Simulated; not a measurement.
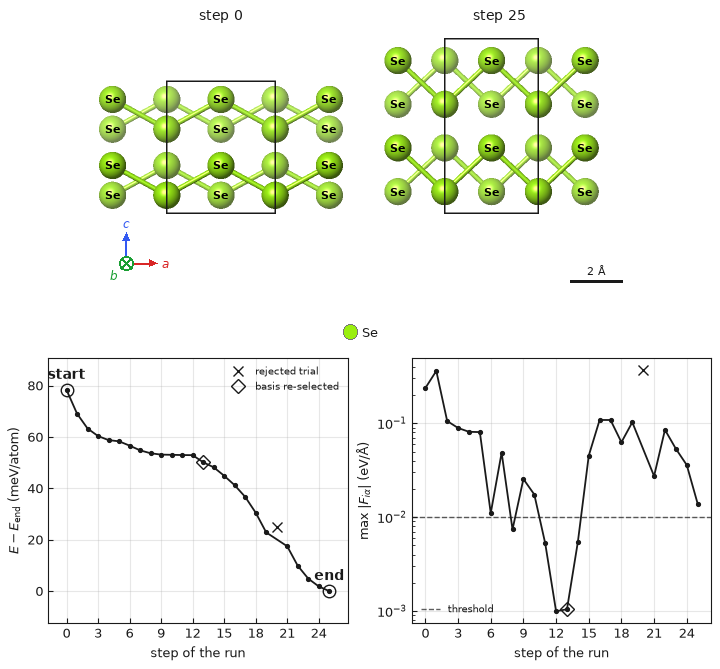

First and last geometry of a relaxation of crystalline Se (built on the black phosphorus_64 type), with the history of the run. A ball-and-stick model of the conventional cell (2 times the calculation's cell), seen along the b axis. Lengths and directions refer to the drawn axes.

Case: black phosphorus type (Cmce, No. 64).

Computed with DFT PBE, scalar-relativistic, plane waves, PAW.

The input:
```yaml
crystal:
  lattice:
    - [2.1158860752, -6.3972870106, 0.0]
    - [2.1158860752, 6.3972870106, 0.0]
    - [0.0, 0.0, 5.1597521929]
  atoms:
    - { symbol: Se, position: [0.1097133229, 0.8902866771, 0.8626835328] }
    - { symbol: Se, position: [0.6097133229, 0.3902866771, 0.6373164672] }
    - { symbol: Se, position: [0.8902866771, 0.1097133229, 0.1373164672] }
    - { symbol: Se, position: [0.3902866771, 0.6097133229, 0.3626835328] }
basis:
  ecutwfc: 420
kpoints:
  mp_grid: { grid: [12, 12, 10] }
hamiltonian:
  xc: pbe
scf:
  occupations: { method: gaussian, width: 0.1 }
output:
  forces: true
  stress: true
  eigenvalues: true
relax:
  adjacent_minimum: "off"
  f_tol: 0.01
  max_steps: 80
  cell: { stress_tol: 0.05 }
```

Read the history and describe the run.

Answer. The run was cut off at its time limit before the relaxation converged, so the last structure is only a point on the way. The largest moves relative to the cell, 0.77 Å, are those of Se1, Se2, Se3 and Se4. Se1 goes roughly along −b. Cell: a 4.232 → 3.654 Å (−13.6 %), b 12.795 → 10.488 Å (−18.0 %), c 5.160 → 6.820 Å (+32.2 %). Volume −6.4 %. Among the contacts that change: Se1–Se3 4.401 → 2.873 Å, Se1–Se3 (another image) 3.145 → 4.185 Å, Se1–Se2 2.414 → 2.501 Å. Bond angles that change, for instance: Se2–Se1–Se2 122.4° → 93.9°. The space group stays Cmce (No. 64). After 23 accepted moves (25 points after the start) the energy has fallen by 78.3 meV per atom. Largest force component: 0.24 eV/Å at the start, 0.014 eV/Å at the end. Pressure: 0.19 GPa at the start and 0.18 GPa at the end. The line search rejected the trial step at point 20 of the run, counted from 0. The SCF was repeated once at an unchanged geometry on a basis and grid sized afresh for the cell, which shifted the energy by 2.8 meV per atom at most.

| step | E − E(0), meV/atom | largest force component, eV/Å | pressure, GPa | volume, Å³/atom | note |
| --- | --- | --- | --- | --- | --- |
| 0 | 0.00 | 0.2375 | 0.19 | 34.921 |  |
| 1 | -9.25 | 0.3607 | -0.80 | 34.470 |  |
| 2 | -15.01 | 0.1056 | -0.42 | 34.721 |  |
| 3 | -17.96 | 0.0891 | 0.26 | 35.579 |  |
| 4 | -19.52 | 0.0811 | 0.42 | 36.454 |  |
| 5 | -20.00 | 0.0805 | 0.32 | 36.756 |  |
| 6 | -21.67 | 0.0110 | 0.11 | 36.904 |  |
| 7 | -23.51 | 0.0486 | 0.09 | 37.626 |  |
| 8 | -24.65 | 0.0074 | -0.09 | 37.641 |  |
| 9 | -25.17 | 0.0255 | -0.13 | 36.816 |  |
| 10 | -25.25 | 0.0174 | -0.04 | 35.962 |  |
| 11 | -25.34 | 0.0053 | 0.07 | 35.914 |  |
| 12 | -25.38 | 0.0010 | 0.00 | 36.077 |  |
| 13 | -28.14 | 0.0010 | 0.14 | 36.077 | same geometry, new basis |
| 14 | -30.10 | 0.0054 | 0.09 | 36.433 |  |
| 15 | -33.40 | 0.0451 | 0.11 | 36.281 |  |
| 16 | -37.08 | 0.1084 | 0.21 | 35.432 |  |
| 17 | -41.62 | 0.1084 | 0.05 | 34.077 |  |
| 18 | -47.76 | 0.0628 | -0.30 | 31.928 |  |
| 19 | -55.44 | 0.1025 | 0.11 | 28.795 |  |
| 20 | -53.17 | 0.3708 | 0.02 | 27.831 | rejected |
| 21 | -60.84 | 0.0274 | -0.63 | 29.409 |  |
| 22 | -68.41 | 0.0851 | 0.23 | 29.370 |  |
| 23 | -73.43 | 0.0535 | 0.39 | 29.918 |  |
| 24 | -76.46 | 0.0359 | -0.04 | 31.133 |  |
| 25 | -78.31 | 0.0139 | 0.18 | 32.673 |  |

Run time: the PBE cell relaxation behind this (4 atoms in its input) was stopped at its time limit after 28 min of wall time on one thread (processor not recorded). The program was a development build.
